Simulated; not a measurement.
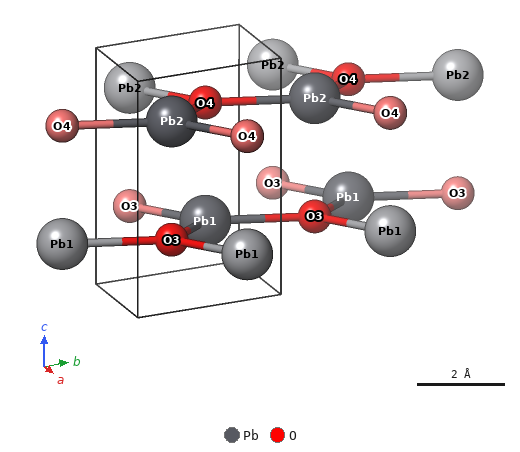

*The structure as given in the input (ball-and-stick view of the cell of the calculation, repeated 1 × 2 × 1, seen slightly off an axis; neighbours outside the cell are drawn fainter; atoms are numbered from 1 in the order of the input).*

# Band-structure calculation, with input and output: PbO

System: PbO (4 atoms in the cell).
Method: DFT, PBE, plane waves, PAW, no spin polarisation.

The structure was built on a prototype by a generator. The geometry comes from this level: r2SCAN (a point of a series of strains). It belongs to a series of runs on one base structure; here: hydrostatic strain +5.3%. Figures and captions count atoms from 1; the log counts them from 0 in places.

Log
```
scf.n_extra_bands = 5 over 20 filled bands (N_el = 40.0): the run solves 25 bands
Engine: dft, x86_64-unknown-linux-gnu
Pseudopotentials: kind: paw
Pseudopotential: Pb, paw, valence charge 14, recommended cutoff 420 eV (normal), Pb.paw
Pseudopotential: O, paw, valence charge 6, recommended cutoff 420 eV (normal), O.paw
Functional definition: PBE
  parameter kappa = 0.804
  parameter beta = 0.06672455060314922
  exchange = pbe_x(kappa = kappa, mu = beta*pi^2/3)
  correlation = pbe_c(beta = beta)
Crystal: 4 atoms, lattice volume = 96.926 Å³
Basis set: ecut = 420 eV, 1873 PW (Γ), exchange–correlation on 60×60×80 points (8 copies of the dense FFT grid, shifted against one another)
Bands: 25, of which v1, the nominal top of the filled ones, is band 20 counted from 1 (19 counted from 0)
Symmetry: 24 space group operations
Space group: P63/mmc (ITA 194), of the structure as read, at distance tolerance 4.6e-5 Å
k-points: 76 of 864
Non-local potential: Pb, projectors of the file, l = 0: 2, l = 1: 2, l = 2: 2, l = 3: 2
Non-local potential: O, projectors of the file, l = 0: 2, l = 1: 2, l = 2: 1
PAW form: soft (Blöchl's): semilocal exchange-correlation on the pseudo side does not see the compensation charge
PAW one-centre angular grid: Pb, 590 points (default); XC on 64 Gauss nodes
PAW one-centre angular grid: O, 110 points (default); XC on 64 Gauss nodes
Initial density: superposition of atomic densities (neutral atoms: chi_scale 0, normalization atom), corrected by the library's trained network
Initial wavefunctions: pseudopotential atomic-orbital guess
Functional: x = pbe(κ = 0.804, μ = 0.2195149727645171), c = pbe(β = 0.06672455060314922)
SCF iter   1: F=—  HF=-24946.142377 eV  |F-HF|=—  |Δ(HF+E_count)|=         —  Δρ=2.27e-3  dr2=3.97e-3  ethr=1.77e-3  ⟨swp⟩=6.9  Hψ=9243  notcnv=0
preconditioner: auto → Resta (q_TF=auto, 2.354 Å⁻¹)  ε∞=3.6  [insulator: Δε(μ)=1.359 eV  Ē_g=14.714 eV  σ=0.020 eV  W_gap=1.00  n_scr=22 (ndim 8)  ℏωp=23.9 eV  f_vac=0.124  D(μ)=0.00/eV (n_scr^D=0)  ε∞_Penn≈3.6]
SCF iter   2: F=—  HF=-24946.143274 eV  |F-HF|=—  |Δ(HF+E_count)|=   8.98e-4  Δρ=1.69e-3  dr2=2.56e-3  ethr=9.93e-6  ⟨swp⟩=2.0  Hψ=4321  notcnv=0  defer=75
SCF iter   3: F=—  HF=-24946.142942 eV  |F-HF|=—  |Δ(HF+E_count)|=   3.32e-4  Δρ=5.67e-4  dr2=1.72e-4  ethr=6.41e-6  ⟨swp⟩=2.0  Hψ=2405  notcnv=0  defer=75
SCF iter   4: F=—  HF=-24946.143199 eV  |F-HF|=—  |Δ(HF+E_count)|=   2.57e-4  Δρ=1.11e-4  dr2=1.61e-5  ethr=4.31e-7  ⟨swp⟩=2.0  Hψ=2475  notcnv=0  defer=75
SCF iter   5: F=—  HF=-24946.143237 eV  |F-HF|=—  |Δ(HF+E_count)|=   3.78e-5  Δρ=3.30e-5  dr2=2.29e-6  ethr=4.03e-8  ⟨swp⟩=2.0  Hψ=2432  notcnv=0  defer=75
SCF iter   6: F=—  HF=-24946.143241 eV  |F-HF|=—  |Δ(HF+E_count)|=   4.06e-6  Δρ=1.26e-5  dr2=2.35e-7  ethr=5.72e-9  ⟨swp⟩=2.0  Hψ=2429  notcnv=0  defer=75
SCF iter   7: F=-24946.143241 eV  HF=-24946.143241 eV  |F-HF|=7.13e-9  |Δ(HF+E_count)|=   2.42e-7  Δρ=2.33e-6  dr2=6.40e-9  ethr=2.50e-10  ⟨swp⟩=7.8  Hψ=8244  notcnv=0
SCF 1 converged in 7 iterations: F = -24946.143241 eV  dr2 = 6.40e-9
  greatest PAW one-centre occupation: 0.983 electrons in one spin orbital (limit 2), on the Pb atom at site 1 (counted from 0), in its partial waves of l = 2
NSCF: frozen V_eff on 6 k-points
SCF converged after 7 iterations
Free energy (F): -24946.143241 eV
Harris-Foulkes:  -24946.143241 eV  (|F-HF|=7.13e-9)
Internal energy: -24946.143241 eV  (E = F + TS)
E sigma→0 (E₀):  -24946.143241 eV
Fermi energy:    7.043715 eV
--- Per-component energies (eV) ---
  E_band       = -189.862137
  E_kinetic    = 912.877795
  E_local      = -3215.773849  (includes V_loc(G=0)·N_el)
  E_nonlocal   = 795.715785
  E_hartree    = 1248.249813
  E_xc         = -587.490067
  E_vxc        = -450.259963  (∫ρ·V_xc dr)
  E_paw        = -21119.731595  (= ΣΔE_a)
  E_vpaw       = -728.927499  (= ΣTr[D̂ρ^β])
  E_aug_tail   = 0.004724  (compensation charges beyond the density's cutoff)
  E_ewald      = -2979.995848
  E_smearing   = -0.000000  (= −TS)
  E_closure    = 0.000000  (closes the sum)
  Σ components = -24946.143241   (vs F -24946.143241, Δ=0.00e0)
--- Forces (eV/Å), atoms counted from 1 ---
  atom   1  Pb     0.00000000     0.00000000    -0.00000000
  atom   2  Pb     0.00000000    -0.00000000     0.00000000
  atom   3  O     -0.00000000    -0.00000000     0.00000000
  atom   4  O     -0.00000000     0.00000000    -0.00000000
  max |Σ_I F_I| component: 1.85e-16 eV/Å
--- Stress (GPa, compression-positive) ---
       -6.743178      -0.000000       0.000000
       -0.000000      -6.743178       0.000000
        0.000000       0.000000      -6.484795
  P = ⅓ Tr σ = -6.6571 GPa (-66.571 kbar)
--- Band table (eV; the first three rows and the last of 76) ---
  k-point 0: bands = ["-10.7684", "-10.3348", "-10.0158", "-10.0158", "-9.9584", "-9.9584", "-9.9543", "-9.9543", "-9.9143", "-9.9117", "-9.9117", "-8.9662", "-0.7031", "0.4612", "2.3278", "3.8618", "3.8618", "4.5875", "4.5875", "4.6634", "10.1316", "10.3872", "10.3872", "10.8281", "10.8281"]
  k-point 1: bands = ["-10.7290", "-10.3248", "-10.0181", "-10.0181", "-9.9662", "-9.9662", "-9.9491", "-9.9491", "-9.9072", "-9.9072", "-9.8982", "-9.0494", "-0.7408", "0.0784", "3.0056", "3.9181", "3.9181", "4.5498", "4.5498", "4.8636", "9.9028", "10.3508", "10.3508", "10.7365", "10.7365"]
  k-point 2: bands = ["-10.6219", "-10.3609", "-10.0176", "-10.0176", "-9.9884", "-9.9884", "-9.9302", "-9.9302", "-9.9053", "-9.9053", "-9.7854", "-9.2687", "-0.7857", "-0.4240", "4.0683", "4.0683", "4.2640", "4.4370", "4.4370", "5.2676", "9.4402", "10.3069", "10.3069", "10.5179", "10.5340"]
  k-point 75: bands = ["-10.5085", "-10.5085", "-10.0025", "-10.0025", "-9.9768", "-9.9768", "-9.9249", "-9.9249", "-9.9233", "-9.9233", "-9.3237", "-9.3237", "-1.3289", "-1.3289", "3.1738", "3.1738", "4.8790", "4.8790", "6.3614", "6.3614", "7.7443", "7.7443", "9.8042", "9.8042", "11.6192"]
```

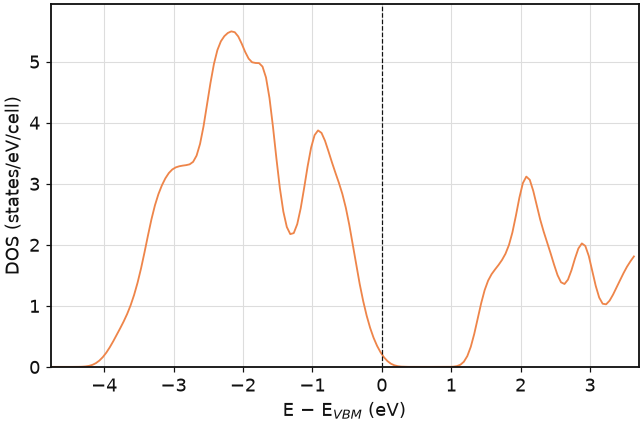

*Density of states (the curve is built from the levels of the k mesh with Gaussians 0.3 eV wide, which also blur the band edges), with energies from the valence-band top.*

There is a gap of 1.38 eV on the k-point mesh. Small ripples come from the finite k-point mesh.

This output came from the following input.

Input file
```yaml
crystal:
  lattice:
    - [4.4874010085, 0.0, 0.0]
    - [-2.2437005042, 3.8862032703, 0.0]
    - [0.0, 0.0, 5.5580074667]
  atoms:
    - { symbol: Pb, position: [0.3333333333, 0.6666666667, 0.25] }
    - { symbol: Pb, position: [0.6666666667, 0.3333333333, 0.75] }
    - { symbol: O, position: [0.6666666667, 0.3333333333, 0.25] }
    - { symbol: O, position: [0.3333333333, 0.6666666667, 0.75] }
kpoints:
  mp_grid: { grid: [12, 12, 6] }
  band_path:
    path:
      - [0.0, 0.0, 0.0]
      - [0.5, 0.0, 0.0]
      - [0.3333333333, 0.3333333333, 0.0]
      - [0.0, 0.0, 0.5]
      - [0.5, 0.0, 0.5]
      - [0.3333333333, 0.3333333333, 0.5]
    npoints: 1
hamiltonian:
  xc: pbe
scf:
  occupations: { method: fermi_dirac, width: 0.02 }
  n_extra_bands: 5
output:
  forces: true
  stress: true
  eigenvalues: true
```

Launch command:
```bash
dft run input.yaml --threads 4 --pin off --max-ram 3686MiB --backend cpu --events-out ev --progress --plain --runs-dir out
```

Results in brief

| quantity | value |
| --- | --- |
| outcome | converged |
| space group (tolerance 0.01 Å) | P6₃/mmc (194) |
| electrons treated | 40 |
| free energy | −24946.1432 eV |
| Fermi energy | 7.044 eV |
| gap on the k-point mesh | 1.38 eV |
| pressure | −6.66 GPa |
| largest force (length of the vector) | under 0.001 eV/Å |
| hardware | 4 threads of an x86-64 CPU, shared host |
| wall time | 6 s (CPU time 21 s) |
| peak memory | 0.5 GiB |

Notes

Spin–orbit coupling is left out, which matters for Pb. The cell is under a tension of 6.7 GPa at this level, so it is not at its volume of zero pressure.
